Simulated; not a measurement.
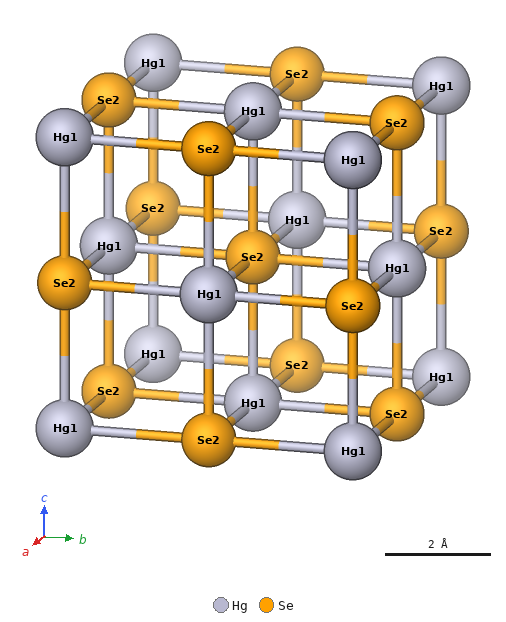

**Figure 1.** The input geometry of the first run (ball-and-stick view of the cell 4 times as large as that of the calculation, set on its symmetry axes, seen slightly off an axis; atoms are numbered from 1 in the order of the input). Near neighbours in the crystal (not all of them lie inside the picture): Hg has 6 Se at 2.90 Å; Se has 6 Hg at 2.90 Å.

# HgSe: a changed input and its effect

System: HgSe (Fm-3m, 2 atoms in the cell).
Method of the first run: DFT, PBE, norm-conserving pseudopotentials, the program's default files, scalar-relativistic, no spin polarisation.

Text and figures count atoms from 1; the logs count them from 0 in places.

## The input, the first run
```yaml
crystal:
  lattice:
    - [0.0, 2.8973845308, 2.8973845308]
    - [2.8973845308, 0.0, 2.8973845308]
    - [2.8973845308, 2.8973845308, 0.0]
  atoms:
    - { symbol: Hg, position: [0.0, 0.0, 0.0] }
    - { symbol: Se, position: [0.5, 0.5, 0.5] }
kpoints:
  mp_grid: { grid: [12, 12, 12] }
scf:
  occupations: { method: fermi_dirac, width: 0.05 }
hamiltonian:
  xc: pbe
  pseudopotentials: { kind: nc }
output:
  forces: true
  stress: true
  eigenvalues: true
```

Command:
```bash
dft run input.yaml --threads 1 --pin off --max-ram 2048MiB --backend cpu --events-out ev --progress --plain --runs-dir out
```

Hardware: 1 thread of Arm Neoverse V1, 24 GiB of memory available, shared host.

## Output, shortened to warnings, some set-up lines, iterations and results (the first run)
```
Basis set: ecut = 1170.089609 eV, 4477 PW (Γ), exchange–correlation on 96×96×96 points (8 copies of the dense FFT grid, shifted against one another)
Symmetry: 48 space group operations
k-points: 72 of 1728
Initial density: superposition of atomic densities (chi_scale 0.1, normalization cell, long waves kept (reshape's long-wave potential 0.00 eV rms))
[...]
SCF iter   1: F=—  HF=-7830.147066 eV  |F-HF|=—  |Δ(HF+E_count)|=         —  Δρ=3.99e-2  dr2=7.15e-1  ethr=3.10e-3  ⟨swp⟩=7.7  Hψ=8540  notcnv=0
SCF iter   2: F=—  HF=-7829.890888 eV  |F-HF|=—  |Δ(HF+E_count)|=   2.56e-1  Δρ=1.10e-2  dr2=2.15e-2  ethr=1.99e-3  ⟨swp⟩=3.9  Hψ=3965  notcnv=0
SCF iter   3: F=—  HF=-7829.884734 eV  |F-HF|=—  |Δ(HF+E_count)|=   6.15e-3  Δρ=3.09e-3  dr2=1.58e-3  ethr=5.97e-5  ⟨swp⟩=2.3  Hψ=3414  notcnv=0
SCF iter   4: F=—  HF=-7829.884600 eV  |F-HF|=—  |Δ(HF+E_count)|=   1.34e-4  Δρ=4.45e-4  dr2=1.03e-4  ethr=4.39e-6  ⟨swp⟩=2.1  Hψ=2353  notcnv=0
SCF iter   5: F=—  HF=-7829.884609 eV  |F-HF|=—  |Δ(HF+E_count)|=   8.61e-6  Δρ=1.27e-4  dr2=6.02e-6  ethr=2.87e-7  ⟨swp⟩=2.3  Hψ=2654  notcnv=0
SCF iter   6: F=—  HF=-7829.884405 eV  |F-HF|=—  |Δ(HF+E_count)|=   2.03e-4  Δρ=2.71e-5  dr2=4.25e-7  ethr=1.67e-8  ⟨swp⟩=2.0  Hψ=2845  notcnv=0
SCF iter   7: F=-7829.884406 eV  HF=-7829.884406 eV  |F-HF|=3.80e-8  |Δ(HF+E_count)|=   8.05e-7  Δρ=7.96e-6  dr2=3.45e-8  ethr=2.78e-10  ⟨swp⟩=9.0  Hψ=9336  notcnv=0
SCF 1 converged in 7 iterations: F = -7829.884406 eV  dr2 = 3.45e-8
SCF converged after 7 iterations
Free energy (F): -7829.884406 eV
Harris-Foulkes:  -7829.884406 eV  (|F-HF|=3.80e-8)
Internal energy: -7829.877148 eV  (E = F + TS)
E sigma→0 (E₀):  -7829.880777 eV
Entropy (-TS):   -0.007258 eV (-3.629 meV/atom)
Fermi energy:    11.130766 eV
--- Per-component energies (eV) ---
  E_band       = -780.902318
  E_kinetic    = 3427.903665
  E_local      = -6211.163043  (includes V_loc(G=0)·N_el)
  E_nonlocal   = -1083.274859
  E_hartree    = 2049.321632
  E_xc         = -1409.193269
  E_vxc        = -1013.003661  (∫ρ·V_xc dr)
  E_ewald      = -4603.471274
  E_smearing   = -0.007258  (= −TS)
  E_closure    = 0.000000  (closes the sum)
  Σ components = -7829.884406   (vs F -7829.884406, Δ=0.00e0)
--- Forces (eV/Å), atoms counted from 1 ---
  atom   1  Hg    -0.00000000    -0.00000000    -0.00000000
  atom   2  Se     0.00000000    -0.00000000    -0.00000000
  max |Σ_I F_I| component: 1.41e-27 eV/Å
--- Stress (GPa, compression-positive) ---
       -0.019929      -0.000000      -0.000000
        0.000000      -0.019929       0.000000
        0.000000      -0.000000      -0.019929
  P = ⅓ Tr σ = -0.0199 GPa (-0.199 kbar)
```

For the second run the input was changed thus:
```diff
-  occupations: { method: fermi_dirac, width: 0.05 }
+  occupations: { method: fermi_dirac, width: 0.1 }
-  xc: pbe
+  xc: rpbe
```

What does this change do to the results?

The total energies belong to different methods, so their difference says nothing on which is more stable or more accurate. The pressure goes from −0.02 to 2.42 GPa. The functional changes from PBE to RPBE. The number of SCF iterations is the same.

## Output, shortened to warnings, some set-up lines, iterations and results (the second run)
```
Basis set: ecut = 1170.089609 eV, 4477 PW (Γ), exchange–correlation on 96×96×96 points (8 copies of the dense FFT grid, shifted against one another)
Symmetry: 48 space group operations
k-points: 72 of 1728
Initial density: superposition of atomic densities (chi_scale 0.1, normalization cell, long waves kept (reshape's long-wave potential 0.00 eV rms))
[...]
SCF iter   1: F=—  HF=-7832.658494 eV  |F-HF|=—  |Δ(HF+E_count)|=         —  Δρ=4.11e-2  dr2=7.83e-1  ethr=3.10e-3  ⟨swp⟩=7.1  Hψ=8318  notcnv=0
SCF iter   2: F=—  HF=-7832.396109 eV  |F-HF|=—  |Δ(HF+E_count)|=   2.62e-1  Δρ=1.16e-2  dr2=2.47e-2  ethr=2.18e-3  ⟨swp⟩=4.0  Hψ=4046  notcnv=0
SCF iter   3: F=—  HF=-7832.389912 eV  |F-HF|=—  |Δ(HF+E_count)|=   6.20e-3  Δρ=3.36e-3  dr2=1.94e-3  ethr=6.86e-5  ⟨swp⟩=2.7  Hψ=3484  notcnv=0
SCF iter   4: F=—  HF=-7832.390006 eV  |F-HF|=—  |Δ(HF+E_count)|=   9.44e-5  Δρ=4.90e-4  dr2=1.28e-4  ethr=5.39e-6  ⟨swp⟩=2.0  Hψ=2251  notcnv=0
SCF iter   5: F=—  HF=-7832.390068 eV  |F-HF|=—  |Δ(HF+E_count)|=   6.14e-5  Δρ=1.26e-4  dr2=6.07e-6  ethr=3.56e-7  ⟨swp⟩=2.0  Hψ=2316  notcnv=0
SCF iter   6: F=—  HF=-7832.389859 eV  |F-HF|=—  |Δ(HF+E_count)|=   2.08e-4  Δρ=3.54e-5  dr2=7.35e-7  ethr=1.69e-8  ⟨swp⟩=2.0  Hψ=2812  notcnv=0
SCF iter   7: F=-7832.389862 eV  HF=-7832.389862 eV  |F-HF|=1.06e-7  |Δ(HF+E_count)|=   2.22e-6  Δρ=1.43e-5  dr2=6.14e-8  ethr=2.78e-10  ⟨swp⟩=10.6  Hψ=9883  notcnv=0
SCF 1 converged in 7 iterations: F = -7832.389862 eV  dr2 = 6.14e-8
SCF converged after 7 iterations
Free energy (F): -7832.389862 eV
Harris-Foulkes:  -7832.389862 eV  (|F-HF|=1.06e-7)
Internal energy: -7832.358716 eV  (E = F + TS)
E sigma→0 (E₀):  -7832.374289 eV
Entropy (-TS):   -0.031146 eV (-15.573 meV/atom)
Fermi energy:    11.290216 eV
--- Per-component energies (eV) ---
  E_band       = -778.258986
  E_kinetic    = 3432.633985
  E_local      = -6214.914873  (includes V_loc(G=0)·N_el)
  E_nonlocal   = -1086.118582
  E_hartree    = 2051.712156
  E_xc         = -1412.200128
  E_vxc        = -1013.278922  (∫ρ·V_xc dr)
  E_ewald      = -4603.471274
  E_smearing   = -0.031146  (= −TS)
  E_closure    = -0.000000  (closes the sum)
  Σ components = -7832.389862   (vs F -7832.389862, Δ=0.00e0)
--- Forces (eV/Å), atoms counted from 1 ---
  atom   1  Hg    -0.00000000     0.00000000    -0.00000000
  atom   2  Se     0.00000000    -0.00000000     0.00000000
  max |Σ_I F_I| component: 1.07e-27 eV/Å
--- Stress (GPa, compression-positive) ---
        2.416641       0.000000      -0.000000
       -0.000000       2.416641      -0.000000
       -0.000000       0.000000       2.416641
  P = ⅓ Tr σ = 2.4166 GPa (24.166 kbar)
```

## The two runs side by side

| quantity | the first run | the second run |
| --- | --- | --- |
| outcome | converged | converged |
| free energy per atom (eV) | −3914.9422 | −3916.1949 |
| energy per atom, smearing taken to zero (eV) | −3914.9404 | −3916.1871 |
| pressure (GPa) | −0.02 | 2.42 |
| largest force (eV/Å) | 0.000 | 0.000 |
| SCF iterations | 7 | 7 |
| irreducible k-points | 72 | 72 |
| plane waves at Γ | 4477 | 4477 |
| wall time (shared host) | 13 s | 13 s |

For both runs: Spin–orbit coupling is left out, which matters for Hg.
